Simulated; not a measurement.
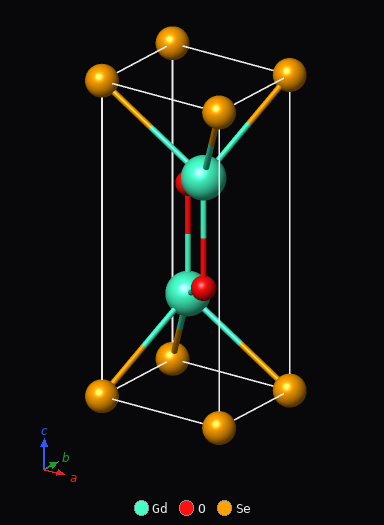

The crystal in a ball-and-stick representation, seen slightly off an axis. The wireframe shows the conventional unit cell.

Unit-cell dimensions: a = 3.94 Å, b = 3.94 Å, c = 6.70 Å, α = 90.00°, β = 90.00°, γ = 120.00°.

> What is the chemical formula?

Gd$_{2}$SeO$_{2}$. The cell holds 2 Gd, 1 Se, 2 O, counting shared atoms by their share.

> Space group?

P-3m1 (No. 164), with Gd on 2d, O on 2d and Se on 1a.

> What is the topology of the bonding, in broad terms?

The bonds build a three-dimensional framework.

It goes back to a structure type known for this compound. Earlier steps of the study may have refined or changed the cell and positions. A calculation with the program used it as input.

At this level of theory the cell isn't at rest (force components up to 1.1 eV/Å), so its distances can differ from those at equilibrium, the more so the softer the solid.

Run time: the PBE+U single point behind this (5 atoms in its input) needed 4.3 s on 4 threads of Arm Neoverse V1, with a peak memory of 0.61 GiB. The host was shared with other jobs. The program was a development build.
